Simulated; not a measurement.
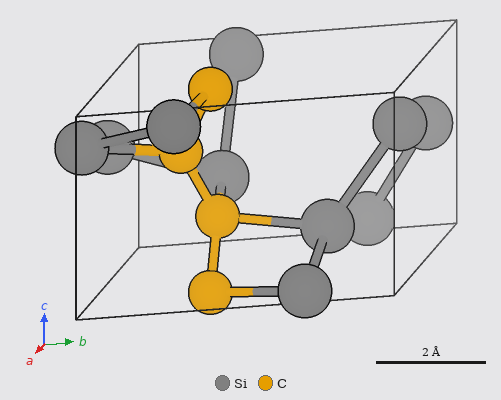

A ball-and-stick rendering, viewed slightly off an axis. The lines enclose the conventional unit cell; boundary atoms appear with their images. Cell: a = 6.22 Å, b = 6.22 Å, c = 3.84 Å, α = 90.00°, β = 90.00°, γ = 120.00°.

It derives from a structure type filled with these elements by a generator (whether the compound takes this form wasn't checked). Earlier steps of the study may have refined or changed the cell and positions. The program was used for an electronic-structure calculation on it.

Describe the arrangement of the atoms.

Answer. The material is Si$_{2}$C. Space group P3_112 (No. 151), lattice primitive hexagonal. It has 9 atoms to the cell (6 Si, 3 C). Coordination numbers (contacts within bonding distance): Si 4 and C 4.

Run with DFT PBE, scalar-relativistic, plane waves, PAW and these settings: a basis cut at 420 eV, a 6×6×10 k-point grid, Gaussian smearing of 0.1 eV, no spin polarisation.

What does the calculation say: metal or gapped?

Answer. No gap: in this calculation bands cross the Fermi level.

How are the electrons shared out in a Bader analysis?

Answer. Si +0.44 e; C -0.88 e.

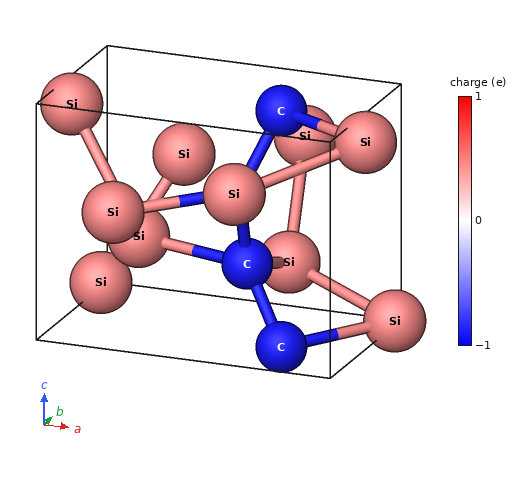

The atoms coloured by those charges. The run's cell of 9 atoms is drawn.

Does this geometry sit at a stationary point of the energy?

Answer. Yes. All forces vanish to within 0.01 eV/Å. The pressure is 0.0 GPa, close to zero.

Cost: the PBE single point behind this (9 atoms in its input) needed 5.2 min on one thread of Arm Neoverse V1, with a peak memory of 0.64 GiB. The command was `dft run input.yaml --threads 1 --pin off --max-ram 2560MiB --backend cpu --events-out ev --progress --plain --runs-dir out`. The host was shared, and the program was a development build.
